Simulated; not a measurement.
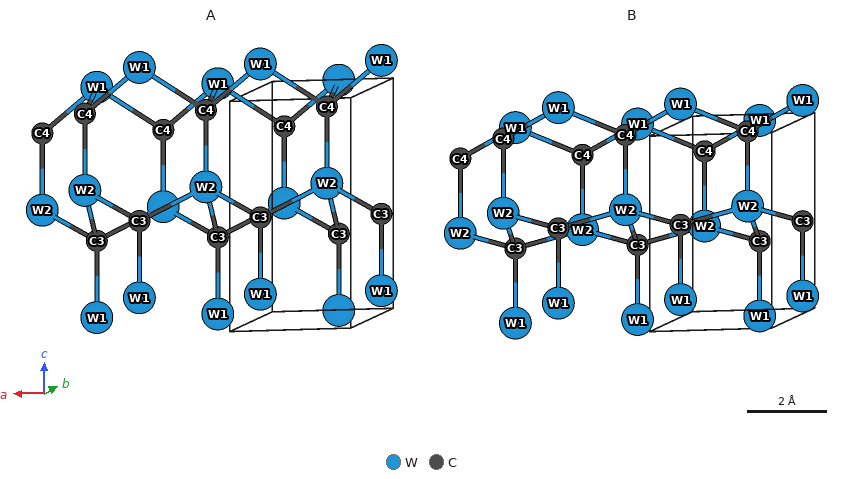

Two geometries of crystalline WC (built on the wurtzite_186 type) (coarse preliminary run), drawn at one scale. One is the start of a relaxation, the other its converged end. Style: ball-and-stick. Shown: the cell of the calculation, repeated 3 × 2 × 1 with one cell outlined, from a free direction.

The calculation used DFT PBE, scalar-relativistic, plane waves, PAW. Set-up: plane-wave cutoff 420 eV; k-point mesh 6 × 6 × 4; occupations gaussian; smearing width 0.1 eV; no spin polarisation; cell and atoms relaxed; force threshold 0.04 eV/Å; at most 70 steps.

Q: Which geometry has the lower energy?

A: Structure A is the relaxed one. Case: wurtzite type (P6_3mc, No. 186). The largest moves relative to the cell, 0.15 Å, are those of W1, W2, C3 and C4. C4 goes along −c. By element the largest moves are C 0.15 Å, W 0.15 Å. The drawn cell changes as follows: a = b 3.164 → 3.134 Å (−0.9 %), c 5.067 → 5.968 Å (+17.8 %); the volume changes by +15.6 %. Some distances before and after: W1–W2 3.123 → 3.489 Å, W1–C4 1.922 → 2.064 Å, W1–C3 1.936 → 1.990 Å, W1–W1 3.164 → 3.134 Å. Bond angles that change, for instance: C4–W1–C4 110.8° → 98.8°, W2–C3–W2 110.8° → 98.8°, C3–W1–C4 108.1° → 118.8°. The space group stays P6_3mc (No. 186). The energy falls by 473 meV per atom in 8 accepted moves (10 points after the start). The largest force component goes from 1.4 to 0.019 eV/Å. Pressure: 61.70 GPa at the start and 0.11 GPa at the end. At 2 points the geometry stayed and the basis and grid were re-selected for the new cell (energy shift of 12.4 meV per atom at most each time).

Run time: the PBE cell relaxation behind this (4 atoms in its input) took 48 s (wall time) on one thread (processor not recorded). Command: `dft run input.yaml --threads 1 --pin off --max-ram 2560MiB --backend cpu --events-out ev --progress --plain --runs-dir out`. The program was a development build.
